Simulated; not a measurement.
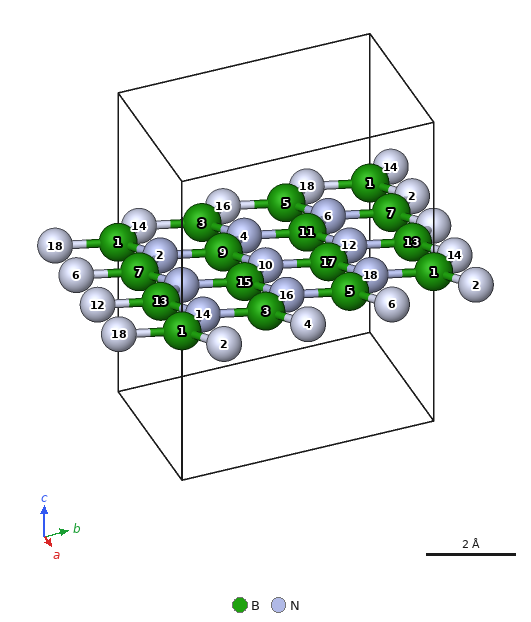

The input geometry (ball-and-stick view of the cell of the calculation, with the vacuum cut short, seen slightly off an axis; neighbours outside the cell are drawn fainter; atoms are numbered from 1 in the order of the input). Near neighbours in the crystal (not all of them lie inside the picture): B has 3 N at 1.45 Å; N has 3 B at 1.45 Å.

## Geometry relaxation of BN

BN (slab, 18 atoms in the cell), computed with DFT PBE-D3(BJ), scalar-relativistic, plane waves, PAW, no spin polarisation.

It belongs to a series of runs on one base structure; here: start relaxed. Figures and captions count atoms from 1; the log counts them from 0 in places.

Input file
```yaml
accuracy: low
crystal:
  lattice:
    - [7.53, 0.0, 0.0]
    - [-3.765, 6.521171, 0.0]
    - [0.0, 0.0, 13.0]
  atoms:
    - { symbol: B, position: [0.0, 0.0, 0.0769231] }
    - { symbol: "N", position: [0.2222222, 0.1111111, 0.0769231] }
    - { symbol: B, position: [0.0, 0.3333333, 0.0769231] }
    - { symbol: "N", position: [0.2222222, 0.4444444, 0.0769231] }
    - { symbol: B, position: [0.0, 0.6666667, 0.0769231] }
    - { symbol: "N", position: [0.2222222, 0.7777778, 0.0769231] }
    - { symbol: B, position: [0.3333333, 0.0, 0.0769231] }
    - { symbol: "N", position: [0.5555556, 0.1111111, 0.0769231] }
    - { symbol: B, position: [0.3333333, 0.3333333, 0.0769231] }
    - { symbol: "N", position: [0.5555556, 0.4444444, 0.0769231] }
    - { symbol: B, position: [0.3333333, 0.6666667, 0.0769231] }
    - { symbol: "N", position: [0.5555556, 0.7777778, 0.0769231] }
    - { symbol: B, position: [0.6666667, 0.0, 0.0769231] }
    - { symbol: "N", position: [0.8888889, 0.1111111, 0.0769231] }
    - { symbol: B, position: [0.6666667, 0.3333333, 0.0769231] }
    - { symbol: "N", position: [0.8888889, 0.4444444, 0.0769231] }
    - { symbol: B, position: [0.6666667, 0.6666667, 0.0769231] }
    - { symbol: "N", position: [0.8888889, 0.7777778, 0.0769231] }
basis:
  ecutwfc: 420.0
kpoints:
  mp_grid: { grid: [2, 2, 1] }
hamiltonian:
  xc: pbe
  dispersion: d3bj
scf:
  occupations: { method: fermi_dirac, width: 0.05 }
  lower_state_search: "off"
relax:
  f_tol: 0.08
  max_steps: 25
  adjacent_minimum: "off"
```

Hardware: 1 thread of Arm Neoverse V2, 24 GiB of memory available, shared host.

Launched with:
```bash
dft run input.yaml --threads 1 --pin off --max-ram 3072MiB --backend cpu --events-out ev --progress --plain --runs-dir out
```

What the program printed
```
Engine: dft, aarch64-unknown-linux-gnu
Pseudopotentials: kind: paw
Pseudopotential: B, paw, valence charge 3, recommended cutoff 420 eV (normal), B.paw
Pseudopotential: N, paw, valence charge 5, recommended cutoff 420 eV (normal), N.paw
Functional definition: PBE
  parameter kappa = 0.804
  parameter beta = 0.06672455060314922
  exchange = pbe_x(kappa = kappa, mu = beta*pi^2/3)
  correlation = pbe_c(beta = beta)
Crystal: 18 atoms, lattice volume = 638.357 Å³
Basis set: ecut = 420 eV, 12523 PW (Γ), exchange–correlation on 108×108×180 points (8 copies of the dense FFT grid, shifted against one another)
Bands: 54, of which v1, the nominal top of the filled ones, is band 36 counted from 1 (35 counted from 0)
Symmetry: 108 space group operations
Space group: P-6m2 (ITA 187), of the structure as read, at distance tolerance 8.6e-5 Å
k-points: 2 of 4
Non-local potential: B, projectors of the file, l = 0: 2, l = 1: 2, l = 2: 1
Non-local potential: N, projectors of the file, l = 0: 2, l = 1: 2, l = 2: 1
PAW form: soft (Blöchl's): semilocal exchange-correlation on the pseudo side does not see the compensation charge
PAW one-centre angular grid: B, 110 points (default); XC on 64 Gauss nodes
PAW one-centre angular grid: N, 110 points (default); XC on 64 Gauss nodes
Initial density: superposition of atomic densities (neutral atoms: chi_scale 0, normalization atom), corrected by the library's trained network
Initial wavefunctions: pseudopotential atomic-orbital guess
Functional: x = pbe(κ = 0.804, μ = 0.2195149727645171), c = pbe(β = 0.06672455060314922)
SCF iter   1: F=—  HF=-4883.222209 eV  |F-HF|=—  |Δ(HF+E_count)|=         —  Δρ=2.18e-3  dr2=1.34e-2  ethr=1.77e-3  ⟨swp⟩=15.0  Hψ=750  notcnv=0  defer=10
preconditioner: auto → Resta (q_TF=auto, 1.896 Å⁻¹)  ε∞=1.8  [insulator: Δε(μ)=4.538 eV  Ē_g=13.928 eV  σ=0.050 eV  W_gap=1.00  n_scr=66 (ndim 8)  ℏωp=12.5 eV  f_vac=0.700  D(μ)=0.00/eV (n_scr^D=0)  ε∞_Penn≈1.8  vacuum switching on, ρ_ref=1.4e-2 e/Å³]
SCF iter   2: F=—  HF=-4883.233223 eV  |F-HF|=—  |Δ(HF+E_count)|=   1.10e-2  Δρ=1.12e-3  dr2=3.19e-3  ethr=1.87e-5  ⟨swp⟩=2.5  Hψ=229  notcnv=0  defer=22
SCF iter   3: F=—  HF=-4883.235389 eV  |F-HF|=—  |Δ(HF+E_count)|=   2.17e-3  Δρ=3.94e-4  dr2=4.69e-4  ethr=4.44e-6  ⟨swp⟩=2.5  Hψ=155  notcnv=0  defer=22
SCF iter   4: F=—  HF=-4883.235655 eV  |F-HF|=—  |Δ(HF+E_count)|=   2.66e-4  Δρ=5.74e-5  dr2=1.25e-5  ethr=6.52e-7  ⟨swp⟩=3.0  Hψ=169  notcnv=0  defer=22
SCF iter   5: F=—  HF=-4883.235591 eV  |F-HF|=—  |Δ(HF+E_count)|=   6.43e-5  Δρ=2.22e-5  dr2=2.12e-6  ethr=1.73e-8  ⟨swp⟩=3.0  Hψ=182  notcnv=0  defer=25
SCF iter   6: F=-4883.235593 eV  HF=-4883.235593 eV  |F-HF|=1.15e-8  |Δ(HF+E_count)|=   2.18e-6  Δρ=1.57e-6  dr2=9.14e-9  ethr=1.39e-10  ⟨swp⟩=3.5  Hψ=413  notcnv=0
SCF 1 converged in 6 iterations: F = -4883.235593 eV  dr2 = 9.14e-9
  greatest PAW one-centre occupation: 0.796 electrons in one spin orbital (limit 2), on the N atom at site 17 (counted from 0), in its partial waves of l = 0
relax step   1: F+E_penalty+E_count = -4883.23559292 eV  Δ(F+E_penalty+E_count) = +0.000e0 eV  max|allowed force component| = 3.871e-17 eV/Å  Δτ_max = 0.0000 Å  (6 SCF iters, accepted)
```

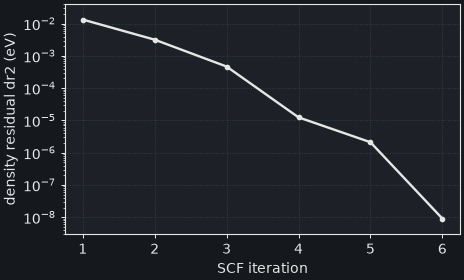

Convergence of the self-consistent field: density residual dr2 against the SCF iteration. The residual falls at every step.

```
SCF converged after 6 iterations
Free energy (F): -4883.235593 eV
Harris-Foulkes:  -4883.235593 eV  (|F-HF|=1.15e-8)
Internal energy: -4883.235593 eV  (E = F + TS)
E sigma→0 (E₀):  -4883.235593 eV
Fermi energy:    -0.802128 eV
--- Per-component energies (eV) ---
  E_band       = -737.501596
  E_kinetic    = 1645.946063
  E_local      = -17955.392071  (includes V_loc(G=0)·N_el)
  E_nonlocal   = 519.568726
  E_hartree    = 8142.372050
  E_xc         = -828.214142
  E_vxc        = -1027.243646  (∫ρ·V_xc dr)
  E_paw        = -1860.948601  (= ΣΔE_a)
  E_vpaw       = -205.116738  (= ΣTr[D̂ρ^β])
  E_aug_tail   = 0.000901  (compensation charges beyond the density's cutoff)
  E_ewald      = 5454.822588
  E_disp       = -1.391106  (pairwise vdW)
  E_smearing   = -0.000000  (= −TS)
  E_closure    = 0.000000  (closes the sum)
  Σ components = -4883.235593   (vs F -4883.235593, Δ=0.00e0)
--- Forces (eV/Å), atoms counted from 1 ---
  atom   1  B     -0.00000000     0.00000000     0.00000000
  atom   2  N      0.00000000    -0.00000000    -0.00000000
  atom   3  B     -0.00000000     0.00000000     0.00000000
  atom   4  N      0.00000000    -0.00000000    -0.00000000
  atom   5  B     -0.00000000     0.00000000     0.00000000
  atom   6  N      0.00000000    -0.00000000    -0.00000000
  atom   7  B     -0.00000000     0.00000000     0.00000000
  atom   8  N      0.00000000    -0.00000000    -0.00000000
  atom   9  B      0.00000000     0.00000000     0.00000000
  atom  10  N     -0.00000000    -0.00000000    -0.00000000
  atom  11  B      0.00000000     0.00000000     0.00000000
  atom  12  N     -0.00000000    -0.00000000    -0.00000000
  atom  13  B     -0.00000000     0.00000000     0.00000000
  atom  14  N     -0.00000000    -0.00000000    -0.00000000
  atom  15  B      0.00000000     0.00000000     0.00000000
  atom  16  N     -0.00000000    -0.00000000    -0.00000000
  atom  17  B      0.00000000     0.00000000     0.00000000
  atom  18  N     -0.00000000    -0.00000000    -0.00000000
  max |Σ_I F_I| component: 2.93e-16 eV/Å
--- Relaxed structure (1 steps of the walk, 1 accepted, 0 SCFs on fresh bases) ---
  F+E_penalty+E_count = -4883.23559292 eV   max|allowed force component| = 3.871e-17 eV/Å
  atoms:
    - { symbol: B, position: [-3.1567681309152007e-17, -2.7755574788448295e-17, 0.07692309999999998] }
    - { symbol: N, position: [0.22222222222222218, 0.11111111111111106, 0.07692309999999998] }
    - { symbol: B, position: [-5.551115123125783e-17, 0.3333333333333332, 0.07692309999999998] }
    - { symbol: N, position: [0.22222222222222215, 0.44444444444444425, 0.07692309999999998] }
    - { symbol: B, position: [-1.1102230246251565e-16, 0.6666666666666665, 0.07692309999999998] }
    - { symbol: N, position: [0.22222222222222215, 0.7777777777777777, 0.07692309999999998] }
    - { symbol: B, position: [0.3333333333333333, -2.7755574788448295e-17, 0.07692309999999998] }
    - { symbol: N, position: [0.5555555555555555, 0.11111111111111106, 0.07692309999999998] }
    - { symbol: B, position: [0.33333333333333326, 0.3333333333333332, 0.07692309999999998] }
    - { symbol: N, position: [0.5555555555555554, 0.44444444444444425, 0.07692309999999998] }
    - { symbol: B, position: [0.33333333333333326, 0.6666666666666665, 0.07692309999999998] }
    - { symbol: N, position: [0.5555555555555554, 0.7777777777777777, 0.07692309999999998] }
    - { symbol: B, position: [0.6666666666666666, -2.7755574788448295e-17, 0.07692309999999998] }
    - { symbol: N, position: [0.8888888888888888, 0.11111111111111106, 0.07692309999999998] }
    - { symbol: B, position: [0.6666666666666666, 0.3333333333333332, 0.07692309999999998] }
    - { symbol: N, position: [0.8888888888888887, 0.44444444444444425, 0.07692309999999998] }
    - { symbol: B, position: [0.6666666666666665, 0.6666666666666665, 0.07692309999999998] }
    - { symbol: N, position: [0.8888888888888888, 0.7777777777777777, 0.07692309999999998] }
```

Key numbers

| quantity | value |
| --- | --- |
| outcome | converged |
| electrons treated | 72 |
| free energy | −4883.2356 eV |
| Fermi energy | −0.802 eV |
| final volume | 638.36 Å³ |
| largest force (length of the vector) | under 0.001 eV/Å |
| wall time | 3.5 s |
| peak memory | 0.64 GiB |

Notes

The input already met the tolerances, so nothing moved. The input asks for low accuracy.

Remarks

The input asks for low accuracy.
